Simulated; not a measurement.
# armchair BAs nanoribbon (N = 7, H edges): bands under strain, part 2 of 3

What gap, if any, does the armchair BAs nanoribbon (N = 7, H edges) have, and how does it change under strain?

DFT PBE, plane waves, PAW; relaxation of a wire's period (the session's first sound run).

So far. Step 2 (Relaxing the period): The cell's length comes to 5.875 Å with spin left out.

### Step 3. The wire at its relaxed period

This step: DFT PBE, plane waves, PAW; bands of a perfect wire.

At the relaxed period the bands are computed along the axis; those that cross an energy going forward count the channels that a perfect wire would open there.

input.yaml

```yaml
crystal:
  lattice:
    - [19.783, 0.0, 0.0]
    - [0.0, 7.0, 0.0]
    - [0.0, 0.0, 5.8749863182]
  atoms:
    - { symbol: B, position: [0.24293666, 0.5, 0.999950388] }
    - { symbol: B, position: [0.414297865, 0.5, 0.002168047] }
    - { symbol: B, position: [0.585678628, 0.5, 0.002168047] }
    - { symbol: B, position: [0.757039833, 0.5, 0.999950388] }
    - { symbol: As, position: [0.247182548, 0.5, 0.324452889] }
    - { symbol: As, position: [0.414561024, 0.5, 0.335619728] }
    - { symbol: As, position: [0.585415469, 0.5, 0.335619728] }
    - { symbol: As, position: [0.752793945, 0.5, 0.324452889] }
    - { symbol: H, position: [0.18176689, 0.5, 0.454450891] }
    - { symbol: H, position: [0.818209603, 0.5, 0.454450891] }
    - { symbol: B, position: [0.329440852, 0.5, 0.503728576] }
    - { symbol: B, position: [0.499988246, 0.5, 0.503658688] }
    - { symbol: B, position: [0.670535641, 0.5, 0.503728576] }
    - { symbol: As, position: [0.328739863, 0.5, 0.837414989] }
    - { symbol: As, position: [0.499988246, 0.5, 0.835746666] }
    - { symbol: As, position: [0.67123663, 0.5, 0.837414989] }
    - { symbol: H, position: [0.190053747, 0.5, 0.902273717] }
    - { symbol: H, position: [0.809922746, 0.5, 0.902273717] }
kpoints:
  mp_grid: { grid: [1, 1, 14] }
  band_path: { path: ["Γ", Z], npoints: 90 }
scf:
  occupations: { method: fermi_dirac, width: 0.05 }
hamiltonian:
  xc: pbe
output:
  dos: { e_range: [-5, 4] }
  write_potential: true
  write_density: true
  volumetric_format: npy
```

Run with:

```bash
$ dft run input.yaml --threads 4 --pin off --max-ram 16384MiB --backend cpu --events-out ev --progress --plain --runs-dir out
```

Numbers of over 12 decimals in the logs are rounded to 6 here.

Output:

```text
[...]
Crystal: 18 atoms, lattice volume = 813.574 Å³
Basis set: ecut = 420 eV, 15923 PW (Γ)
Bands: 83, of which v1, the nominal top of the filled ones, is band 65 counted from 1 (64 counted from 0)
Symmetry: 4 space group operations
[...]
k-points: 8 of 14 (time reversal used)
[...]
SCF iter   1: F=—  HF=-35141.921642 eV  |F-HF|=—  |Δ(HF+E_count)|=         —  Δρ=1.66e-3  dr2=5.86e-2  ethr=1.77e-3  ⟨swp⟩=6.1  Hψ=2637  notcnv=0  defer=25
[...]
SCF iter   8: F=-35141.947449 eV  HF=-35141.947449 eV  |F-HF|=2.65e-8  |Δ(HF+E_count)|=   1.35e-6  Δρ=2.19e-6  dr2=4.90e-8  ethr=7.69e-11  ⟨swp⟩=13.2  Hψ=2592  notcnv=0
SCF 1 converged in 8 iterations: F = -35141.947449 eV  dr2 = 4.90e-8
[...]
NSCF: frozen V_eff on 91 k-points
WARN: The output density's exchange-correlation potential varies sharply where the density is thin. Do not read a vacuum level from v_tot or v_xc, or from such a field of the output density. On a cell that repeats whose density bears no net charge and no dipole along the vacuum's axis use v_es (v_loc + v_h of the components); under efield.dipole_correction with no amplitude use v_es + v_field, which holds any externa [...]
SCF converged after 8 iterations
Free energy (F): -35141.947449 eV
[...]
Internal energy: -35141.947447 eV  (E = F + TS)
E sigma→0 (E₀):  -35141.947448 eV
Entropy (-TS):   -0.000002 eV (-0.000 meV/atom)
Fermi energy:    -0.491584 eV
[...]
--- Band table (eV; the first three rows and the last of 8) ---
  k-point 0: bands = [... 61 lower, -2.1407, -1.7301, -1.2006, -1.1006, 0.1391, 0.1472, 0.4968, 1.3503, ... 14 higher]
  k-point 1: bands = [... 61 lower, -2.1343, -1.8316, -1.3225, -1.1583, 0.1869, 0.2789, 0.6235, 1.3200, ... 14 higher]
  k-point 2: bands = [... 61 lower, -2.1171, -2.0835, -1.5978, -1.3090, 0.3109, 0.5819, 0.9501, 1.2390, ... 14 higher]
  k-point 7: bands = [... 61 lower, -3.0785, -2.5234, -2.3410, -1.9757, 0.7575, 1.2311, 1.5671, 1.8287, ... 14 higher]
```

Elapsed: 1.8 min, on 4 threads of Arm Neoverse V2, shared host; peak memory 3.6 GiB.

In the SCF lines HF is the Harris–Foulkes energy and dr2 the Hartree energy of the density residual, in eV; the loop may stop once dr2 is under the threshold and the program's other checks hold. Hψ counts applications of the Hamiltonian.

Numbers from this step:

```yaml
band_gap: 1.240 eV
```

Electronic bands along the path, in eV, zero at the Fermi level; v1 is the highest filled band, c1 the lowest empty one:

```
point     v4     v3     v2     v1    c1    c2    c3    c4
    Γ  -1.65  -1.24  -0.71  -0.61  0.63  0.64  0.99  1.84
    Z  -2.59  -2.03  -1.85  -1.48  1.25  1.72  2.06  2.32
```

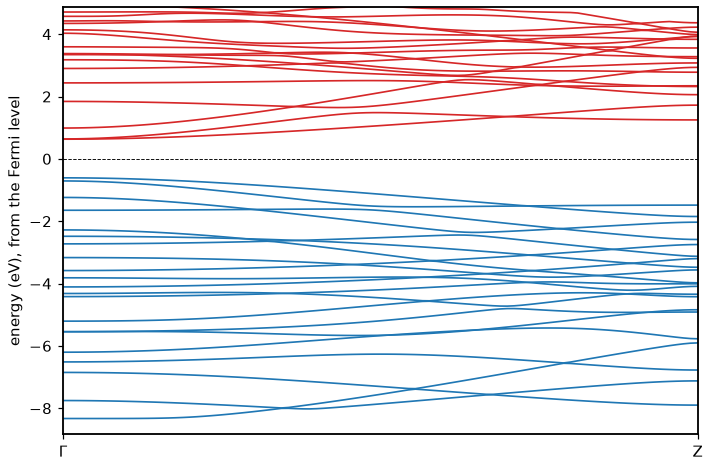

Electronic bands along the path; lines of filled and empty bands in two colours.

The gap is 1.24 eV, with spin left out.

On this path the gap is direct, 1.24 eV, with the valence top at Γ and the conduction bottom at Γ.

### Step 4. Strain along the wire, period over the relaxed period 0.96, k-mesh 1×1×11

This step: DFT PBE, plane waves, PAW; relaxation at a fixed period.

The period is set to 0.96 times the relaxed one and the atoms relax within it: strain changes bond lengths and angles, which shifts the bands against each other. Against the first PBE run of this kind, the mesh along the wire has 11 points against 14.

The cell differs from the one that the last finished run ended in (c 5.875 → 5.640 Å).

input.yaml, as its differences from that of step 3:

```diff
@@ -4,3 +4,3 @@
     - [0.0, 7.0, 0.0]
-    - [0.0, 0.0, 5.8749863182]
+    - [0.0, 0.0, 5.6399868655]
   atoms:
@@ -25,3 +25,3 @@
 kpoints:
-  mp_grid: { grid: [1, 1, 14] }
+  mp_grid: { grid: [1, 1, 11] }
   band_path: { path: ["Γ", Z], npoints: 90 }
@@ -31,6 +31,6 @@
   xc: pbe
+relax:
+  max_steps: 40
+  f_tol: 0.02
 output:
-  dos: { e_range: [-5, 4] }
-  write_potential: true
-  write_density: true
-  volumetric_format: npy
+  stress: true
```

Output:

```text
Warning: output.stress: scf.convergence.dr2_threshold = 1e-7 eV (the SCF's general default) is looser than the 1.8e-9 eV advised for a printed stress (1e-10 eV for each atom of the cell: 18). What an SCF threshold leaves in a stress goes as its square root, and in the free energy as the threshold itself, and one threshold admits the most on a small cell: [figures from the program's tests cut] Every solve of this run  [...]
[...]
Crystal: 18 atoms, lattice volume = 781.031 Å³
Basis set: ecut = 420 eV, 15275 PW (Γ), exchange–correlation on 270×96×80 points (8 copies of the dense FFT grid, shifted against one another)
Bands: 83, of which v1, the nominal top of the filled ones, is band 65 counted from 1 (64 counted from 0)
Symmetry: 4 space group operations
[...]
k-points: 6 of 11 (time reversal used)
[...]
SCF iter   1: F=—  HF=-35141.397084 eV  |F-HF|=—  |Δ(HF+E_count)|=         —  Δρ=1.74e-3  dr2=9.09e-2  ethr=1.77e-3  ⟨swp⟩=6.0  Hψ=1978  notcnv=0  defer=21
[...]
SCF iter   6: F=-35141.417471 eV  HF=-35141.417467 eV  |F-HF|=3.81e-6  |Δ(HF+E_count)|=   8.14e-5  Δρ=2.72e-5  dr2=9.26e-6  ethr=7.69e-9  ⟨swp⟩=3.0  Hψ=1944  notcnv=0
SCF 1 converged in 6 iterations: F = -35141.417471 eV  dr2 = 9.26e-6
[...]
relax step   1: F+E_penalty+E_count = -35141.41747128 eV  Δ(F+E_penalty+E_count) = +0.000e0 eV  max|allowed force component| = 9.926e-1 eV/Å  Δτ_max = 0.0000 Å  (6 SCF iters, dr2 threshold 1.00e-5 eV, accepted)
[...]
SCF iter   6: F=-35141.577534 eV  HF=-35141.577536 eV  |F-HF|=1.23e-6  |Δ(HF+E_count)|=   8.18e-6  Δρ=2.73e-5  dr2=7.87e-6  ethr=4.04e-8  ⟨swp⟩=4.7  Hψ=1489  notcnv=0
SCF 2 converged in 6 iterations: F = -35141.577534 eV  dr2 = 7.87e-6
[...]
relax step   2: F+E_penalty+E_count = -35141.57753447 eV  Δ(F+E_penalty+E_count) = -1.601e-1 eV  max|allowed force component| = 3.968e-1 eV/Å  Δτ_max = 0.0817 Å  (6 SCF iters, dr2 threshold 6.16e-5 eV, accepted)
SCF iter   1: F=—  HF=-35141.613369 eV  |F-HF|=—  |Δ(HF+E_count)|=         —  Δρ=2.34e-3  dr2=3.73e-2  ethr=2.90e-4  ⟨swp⟩=3.7  Hψ=901  notcnv=0  defer=54
[...]
SCF iter   6: F=-35141.605121 eV  HF=-35141.605121 eV  |F-HF|=2.60e-7  |Δ(HF+E_count)|=   3.18e-6  Δρ=1.44e-5  dr2=2.38e-6  ethr=7.57e-9  ⟨swp⟩=4.8  Hψ=1514  notcnv=0
SCF 3 converged in 6 iterations: F = -35141.605121 eV  dr2 = 2.38e-6
relax step   3: F+E_penalty+E_count = -35141.60512111 eV  Δ(F+E_penalty+E_count) = -2.759e-2 eV  max|allowed force component| = 3.618e-2 eV/Å  Δτ_max = 0.0470 Å  (6 SCF iters, dr2 threshold 9.84e-6 eV, accepted)
SCF iter   1: F=—  HF=-35141.605328 eV  |F-HF|=—  |Δ(HF+E_count)|=         —  Δρ=1.58e-4  dr2=1.32e-4  ethr=1.31e-6  ⟨swp⟩=2.0  Hψ=861  notcnv=0  defer=50
[...]
SCF iter   5: F=-35141.605306 eV  HF=-35141.605306 eV  |F-HF|=5.23e-8  |Δ(HF+E_count)|=   1.15e-7  Δρ=2.44e-6  dr2=8.36e-8  ethr=7.69e-11  ⟨swp⟩=3.3  Hψ=1791  notcnv=0
SCF 4 converged in 5 iterations: F = -35141.605306 eV  dr2 = 8.36e-8
[...]
relax step   4: F+E_penalty+E_count = -35141.60530587 eV  Δ(F+E_penalty+E_count) = -1.848e-4 eV  max|allowed force component| = 7.869e-3 eV/Å  Δτ_max = 0.0027 Å  (5 SCF iters, accepted)
[...]
the band table was solved once a step of the walk had ended and its energy, with any forces and stress, was formed, with the checks that follow a solve (2750 applications of the Hamiltonian). They found nothing against the state; the energy, forces and stress were not computed again (output.eigenvalues in the input reference)
[...]
SCF converged after 5 iterations
Free energy (F): -35141.605306 eV
[...]
Internal energy: -35141.605304 eV  (E = F + TS)
E sigma→0 (E₀):  -35141.605305 eV
Entropy (-TS):   -0.000002 eV (-0.000 meV/atom)
Fermi energy:    -0.279705 eV
[...]
--- Forces (eV/Å), atoms counted from 1 ---
  atom   1  B     -0.00734000     0.00000000    -0.00786776
  atom   2  B     -0.00118591     0.00000000     0.00062146
  atom   3  B      0.00118591     0.00000000     0.00062146
  atom   4  B      0.00734000     0.00000000    -0.00786776
  atom   5  As    -0.00132090     0.00000000     0.00011362
  atom   6  As    -0.00018958     0.00000000    -0.00012065
  atom   7  As     0.00018958     0.00000000    -0.00012065
  atom   8  As     0.00132090     0.00000000     0.00011362
  atom   9  H      0.00407363     0.00000000    -0.00155815
  atom  10  H     -0.00407363     0.00000000    -0.00155815
  atom  11  B      0.00008625     0.00000000     0.00101676
  atom  12  B      0.00000000     0.00000000     0.00265729
  atom  13  B     -0.00008625     0.00000000     0.00101676
  atom  14  As     0.00046517     0.00000000     0.00246026
  atom  15  As     0.00000000     0.00000000     0.00095359
  atom  16  As    -0.00046517     0.00000000     0.00246026
  atom  17  H      0.00718026     0.00000000     0.00353976
  atom  18  H     -0.00718026     0.00000000     0.00353976
  max |Σ_I F_I| component: 2.15e-5 eV/Å
--- Stress (GPa, compression-positive) ---
       -0.009648       0.000000       0.000000
        0.000000       0.381308       0.000000
        0.000000       0.000000       3.448480
  P = ⅓ Tr σ = 1.2734 GPa (12.734 kbar)
--- Band table (eV; the first three rows and the last of 6) ---
  k-point 0: bands = [... 61 lower, -2.1052, -1.3845, -0.9939, -0.8831, 0.3341, 0.4043, 0.7769, 1.6173, ... 14 higher]
  k-point 1: bands = [... 61 lower, -2.0914, -1.5700, -1.1025, -1.0737, 0.4564, 0.5595, 1.0003, 1.5537, ... 14 higher]
  k-point 2: bands = [... 61 lower, -2.0543, -1.9828, -1.5327, -1.2821, 0.5939, 1.0021, 1.3987, 1.5245, ... 14 higher]
  k-point 5: bands = [... 61 lower, -2.8412, -2.4910, -2.1652, -1.8988, 0.8815, 1.3032, 1.7417, 2.1472, ... 14 higher]
--- Relaxed structure (4 steps of the walk, 4 accepted, 0 SCFs on fresh bases) ---
  F+E_penalty+E_count = -35141.60530587 eV   max|allowed force component| = 7.869e-3 eV/Å
  atoms:
    - { symbol: B, position: [0.238776, 0.5, 0.994269] }
    - { symbol: B, position: [0.413217, 0.5, -0.000524437] }
    - { symbol: B, position: [0.586759, 0.5, -0.000524437] }
    - { symbol: B, position: [0.761201, 0.5, 0.994269] }
    - { symbol: As, position: [0.242961, 0.5, 0.328526] }
    - { symbol: As, position: [0.413463, 0.5, 0.338451] }
    - { symbol: As, position: [0.586513, 0.5, 0.338451] }
    - { symbol: As, position: [0.757016, 0.5, 0.328526] }
    - { symbol: H, position: [0.179657, 0.5, 0.474965] }
    - { symbol: H, position: [0.820320, 0.5, 0.474965] }
    - { symbol: B, position: [0.327241, 0.5, 0.500257] }
    - { symbol: B, position: [0.499988, 0.5, 0.500841] }
    - { symbol: B, position: [0.672736, 0.5, 0.500257] }
    - { symbol: As, position: [0.326588, 0.5, 0.840631] }
    - { symbol: As, position: [0.499988, 0.5, 0.838378] }
    - { symbol: As, position: [0.673388, 0.5, 0.840631] }
    - { symbol: H, position: [0.187454, 0.5, 0.883579] }
    - { symbol: H, position: [0.812523, 0.5, 0.883579] }
```

It took 2 min on 4 threads; peak memory 3.5 GiB; 7.8 min of CPU time.

The steps of the relaxation:

```
step  energy less that of the first step (eV)  largest force component (eV/Å)
   1                                   0.0000                          0.9926
   2                                  -0.1601                          0.3968
   3                                  -0.1876                          0.0362
   4                                  -0.1878                          0.0079
```

Forces are held to the 4 operations that the run works with; a distortion that breaks them can't arise in this run.

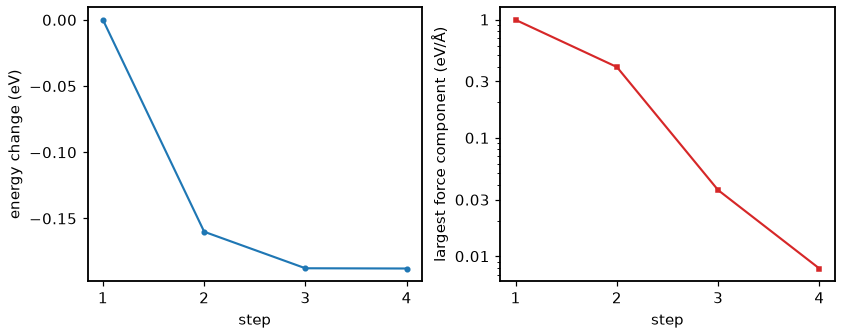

Energy and largest force along the relaxation.

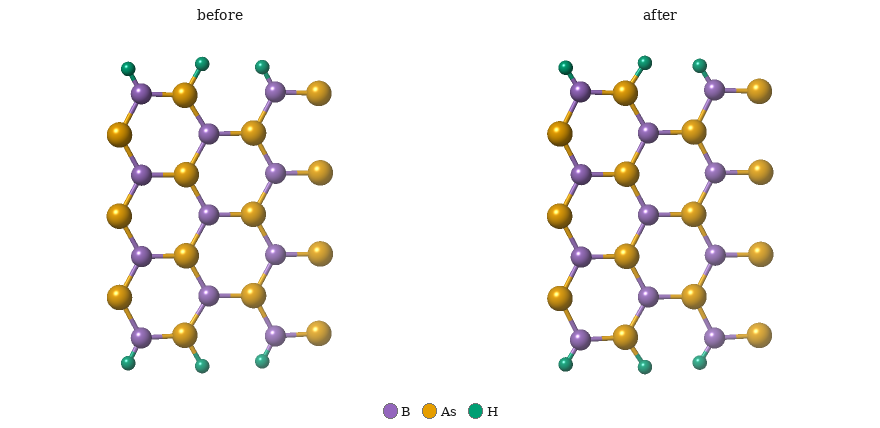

The structure before and after the relaxation, drawn at the same scale.

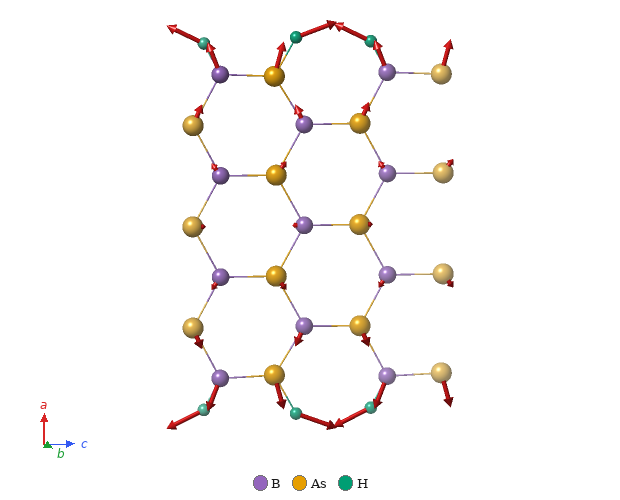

Displacements in the relaxation, exaggerated; the longest in the cell stands for 0.12 Å. Some periodic images of atoms are drawn too.

The atoms that moved most (Å):

```
atom      dx     dy      dz  length
  H9  -0.042  0.000   0.116   0.123
 H10   0.042  0.000   0.116   0.123
 H17  -0.051  0.000  -0.105   0.117
 H18   0.051  0.000  -0.105   0.117
  B1  -0.082  0.000  -0.032   0.088
  B4   0.082  0.000  -0.032   0.088
 As5  -0.084  0.000   0.023   0.087
 As8   0.084  0.000   0.023   0.087
```

Final coordinates:

```xyz
18
Lattice="19.7830 0.0000 0.0000 0.0000 7.0000 0.0000 0.0000 0.0000 5.6400" Properties=species:S:1:pos:R:3
B     4.7237    3.5000    5.6077
B     8.1747    3.5000   -0.0030
B    11.6079    3.5000   -0.0030
B    15.0588    3.5000    5.6077
As    4.8065    3.5000    1.8529
As    8.1795    3.5000    1.9089
As   11.6030    3.5000    1.9089
As   14.9760    3.5000    1.8529
H     3.5541    3.5000    2.6788
H    16.2284    3.5000    2.6788
B     6.4738    3.5000    2.8214
B     9.8913    3.5000    2.8247
B    13.3087    3.5000    2.8214
As    6.4609    3.5000    4.7411
As    9.8913    3.5000    4.7284
As   13.3216    3.5000    4.7411
H     3.7084    3.5000    4.9834
H    16.0741    3.5000    4.9834
```

This step gave:

* band gap: 1.217 eV

Electronic bands along the path, in eV, zero at the Fermi level; v1 is the highest filled band, c1 the lowest empty one:

```
point     v4     v3     v2     v1    c1    c2    c3    c4
    Γ  -1.83  -1.10  -0.71  -0.60  0.61  0.68  1.06  1.90
    Z  -2.69  -2.13  -1.97  -1.61  1.15  1.66  1.94  2.44
```

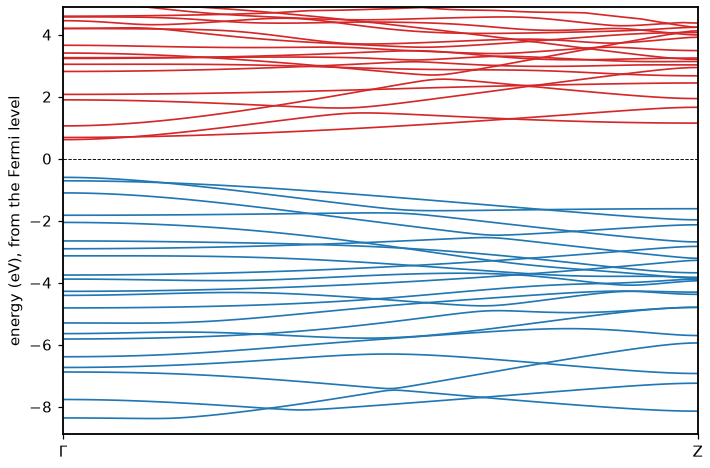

Electronic bands along the path; lines of filled and empty bands in two colours.

The gap is 1.22 eV, against 1.24 eV under PBE at the relaxed period.

### Step 5. At a strained period, period over the relaxed period 0.98, k-mesh 1×1×11

The period is set to 0.98 times the relaxed one and the atoms relax within it: strain changes bond lengths and angles, which shifts the bands against each other. Against the first PBE run of this kind, the mesh along the wire has 11 points against 14.

The cell differs from the one that the last finished run ended in (c 5.640 → 5.757 Å).

input.yaml, as its differences from that of step 4:

```diff
@@ -4,3 +4,3 @@
     - [0.0, 7.0, 0.0]
-    - [0.0, 0.0, 5.6399868655]
+    - [0.0, 0.0, 5.7574865918]
   atoms:
```

Output:

```text
[...]
Crystal: 18 atoms, lattice volume = 797.303 Å³
Basis set: ecut = 420 eV, 15595 PW (Γ), exchange–correlation on 270×96×80 points (8 copies of the dense FFT grid, shifted against one another)
Bands: 83, of which v1, the nominal top of the filled ones, is band 65 counted from 1 (64 counted from 0)
Symmetry: 4 space group operations
[...]
- { symbol: B, position: [0.328432, 0.500000, 0.502231] }
    - { symbol: B, position: [0.499988, 0.500000, 0.502517] }
    - { symbol: B, position: [0.671544, 0.500000, 0.502231] }
    - { symbol: As, position: [0.327768, 0.500000, 0.838905] }
    - { symbol: As, position: [0.499988, 0.500000, 0.837079] }
    - { symbol: As, position: [0.672209, 0.500000, 0.838905] }
    - { symbol: H, position: [0.188818, 0.500000, 0.892782] }
    - { symbol: H, position: [0.811159, 0.500000, 0.892782] }
[key lines of the parts left out:]
SCF converged after 3 iterations
Free energy (F): -35141.863898 eV
Fermi energy:    -0.399265 eV
P = ⅓ Tr σ = 0.6817 GPa (6.817 kbar)
```

Run time: 2 min. Hardware: 4 threads; peak memory 3.6 GiB; 7.8 min of CPU time.

Relaxation path:

```
step  energy less that of the first step (eV)  largest force component (eV/Å)
   1                                   0.0000                          0.4309
   2                                  -0.0363                          0.1704
   3                                  -0.0419                          0.0165
   4                                  -0.0419                          0.0165
```

Forces are held to the 4 operations that the run works with; a distortion that breaks them can't arise in this run.

The atoms that moved most (Å):

```
atom      dx     dy      dz  length
  H9  -0.018  0.000   0.059   0.062
 H10   0.018  0.000   0.059   0.062
 H17  -0.024  0.000  -0.055   0.060
 H18   0.024  0.000  -0.055   0.060
  B1  -0.039  0.000  -0.017   0.043
  B4   0.039  0.000  -0.017   0.043
 As5  -0.039  0.000   0.011   0.041
 As8   0.039  0.000   0.011   0.041
```

Final coordinates:

```cif
data_structure
_symmetry_space_group_name_H-M 'P 1'
_symmetry_Int_Tables_number 1
_cell_length_a 19.7830
_cell_length_b 7.0000
_cell_length_c 5.7575
_cell_angle_alpha 90.000
_cell_angle_beta 90.000
_cell_angle_gamma 90.000
_cell_volume 797.30
loop_
_atom_site_label
_atom_site_type_symbol
_atom_site_fract_x
_atom_site_fract_y
_atom_site_fract_z
_atom_site_occupancy
B1 B 0.24095 0.50000 0.99700 1
B2 B 0.41380 0.50000 0.00107 1
B3 B 0.58617 0.50000 0.00107 1
B4 B 0.75903 0.50000 0.99700 1
As5 As 0.24519 0.50000 0.32633 1
As6 As 0.41406 0.50000 0.33697 1
As7 As 0.58591 0.50000 0.33697 1
As8 As 0.75479 0.50000 0.32633 1
H9 H 0.18084 0.50000 0.46467 1
H10 H 0.81914 0.50000 0.46467 1
B11 B 0.32843 0.50000 0.50223 1
B12 B 0.49999 0.50000 0.50252 1
B13 B 0.67154 0.50000 0.50223 1
As14 As 0.32777 0.50000 0.83891 1
As15 As 0.49999 0.50000 0.83708 1
As16 As 0.67221 0.50000 0.83891 1
H17 H 0.18882 0.50000 0.89278 1
H18 H 0.81116 0.50000 0.89278 1
```

The gap is 1.28 eV, against 1.24 eV under PBE at the relaxed period.

(Continued in part 3 of 3.)

[Logs are printed without paths, hosts, clocks, repeated set-up lines and the standing remarks that a program may print on its own settings, such as how far it seeks lower states.]

[Hosts, paths, dates, database ids (printed as entryN), source tags and the programs' standing remarks are cut or masked in the printed files.]
